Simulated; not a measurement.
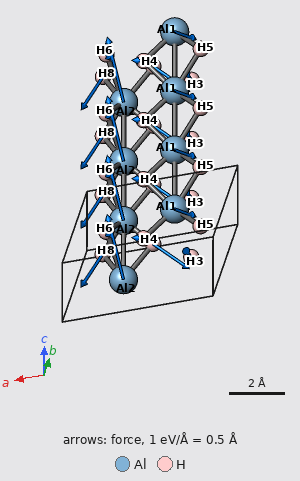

Starting geometry of a crystal of AlH3 (built on the TiPt3-194 type type) with the computed forces as blue arrows. A ball-and-stick model of the cell of the calculation, repeated 1 × 1 × 4 with one cell outlined, seen from a free direction.

Case: shaken.

Computed with DFT, PBEsol, plane waves, PAW. (plane-wave cutoff 420 eV; k-point mesh 6 × 6 × 8; occupations fermi dirac; smearing width 0.05 eV; no spin polarisation; cell and atoms relaxed; force threshold 0.01 eV/Å; at most 120 steps)

Is this structure relaxed? If not, where do the atoms go?

Answer. It isn't relaxed: the largest force vector, on an Al atom, is 5.02 eV/Å. The final displacements follow the starting forces only in part (cosine between the two patterns 0.33). The largest move relative to the cell is that of an H atom, 0.64 Å along [−3 1 −1]. By element the largest moves are H 0.64 Å, Al 0.25 Å. Cell: a 5.962 → 5.104 Å (−14.4 %), b 5.919 → 5.104 Å (−13.8 %), c 2.420 → 2.529 Å (+4.5 %), α 89.6° → 90.0°, β 89.9° → 90.0°, γ 120.6° → 120.0°. Volume −22.4 %. Among the contacts that change: Al–H 3.192 → 2.042 Å, Al–H 3.097 → 2.042 Å, Al–H 3.057 → 2.042 Å, Al–H 2.989 → 2.042 Å. Bond angles that change, for instance: H–Al–H 147.7° → 137.7°, H–Al–H 146.5° → 137.7°, Al–H–Al 94.7° → 87.7°. The space group (tolerance 0.01 Å) goes from P1 (No. 1) to P6_3/m (No. 176). The energy falls by 2.117 eV per cell of the calculation in 10 accepted moves (13 points after the start). Largest force component: 4.2 eV/Å at the start, 0.00033 eV/Å at the end. The pressure goes from 4.81 to 0.00 GPa. The line search rejected the trial step at point 7 of the run, counted from 0. The SCF was repeated twice at an unchanged geometry on a basis and grid sized afresh for the cell, which shifted the energy by 7.0 meV per cell of the calculation at most. Cost: 51 s on 4 threads of Arm Neoverse V1, with other jobs on the host, peak memory 0.53 GiB.
